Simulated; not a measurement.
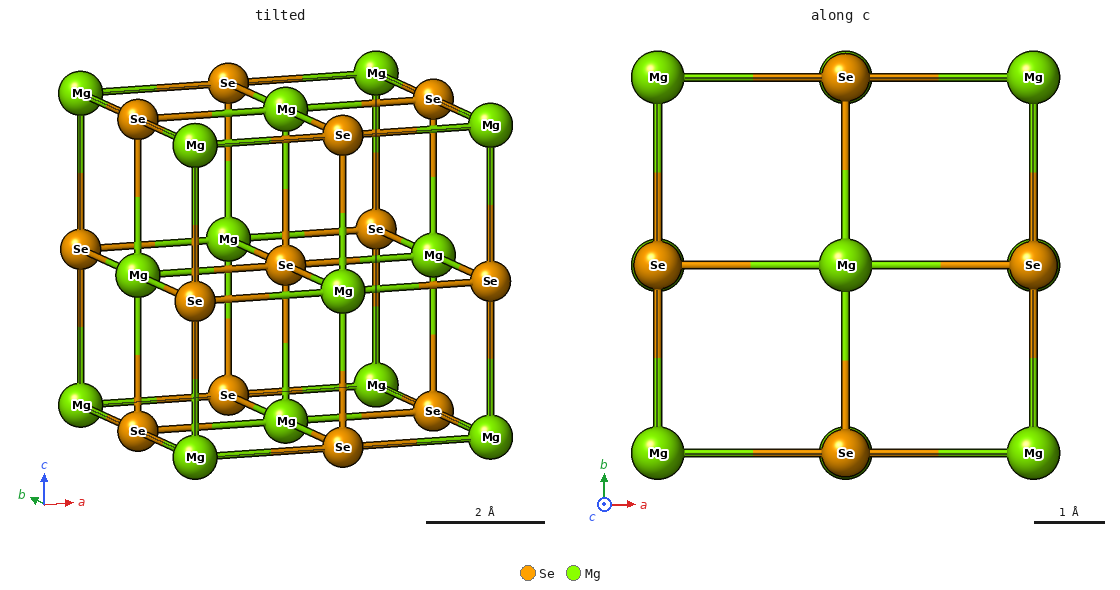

Ball-and-stick drawing of the structure, looking slightly off an axis and along the c axis. The wireframe shows the conventional unit cell. Cell: a = 5.38 Å, b = 5.38 Å, c = 5.38 Å, α = 90.00°, β = 90.00°, γ = 90.00°.

What is drawn is a generated cell, made by putting these elements into a known structure type (the compound may or may not exist in this form); it hasn't been relaxed. A calculation with the program used it as input.

Notes on the structure:

The formula is MgSe. Symmetry: Fm-3m (No. 225), face-centred cubic lattice. Type of structure: rock salt (NaCl type). The cell holds 8 atoms (4 Mg, 4 Se), Z = 4. The Se atoms are each bonded to six Mg in an octahedral arrangement at about 2.7 Å. Each Mg atom is coordinated by six Se in an octahedral arrangement at about 2.7 Å. The bonds build a three-dimensional framework.

The calculation used DFT, PAW plane waves, PBE, with 420 eV cutoff, k-points about 0.25 Å⁻¹ apart, cold smearing of 0.015 eV, no spin polarisation.

Does it come out as a metal, or with a gap?

A semiconductor at this level, with a gap of 1.89 eV on the k-mesh.

Predict the Bader charges.

Mg +1.64 e; Se -1.64 e.

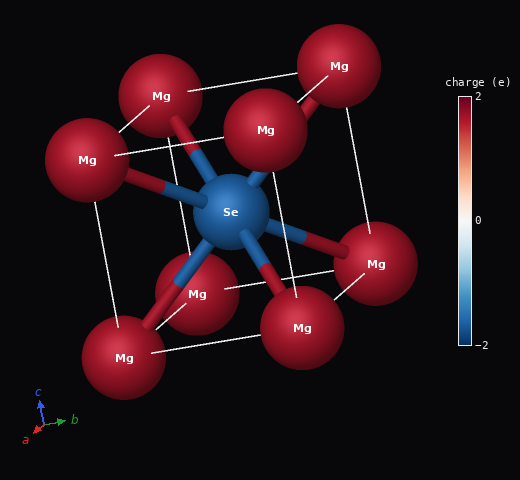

The atoms coloured by those charges. The run's cell of 2 atoms is drawn, so axes and origin can differ from the first picture.

Are forces and stress small enough to call this relaxed?

No. All forces vanish to within 0.01 eV/Å. The pressure is 5.1 GPa, so the cell would expand.

Time and hardware: the run behind this (2 atoms in its input) took 18 s on one thread (processor not recorded). The program was a development build.
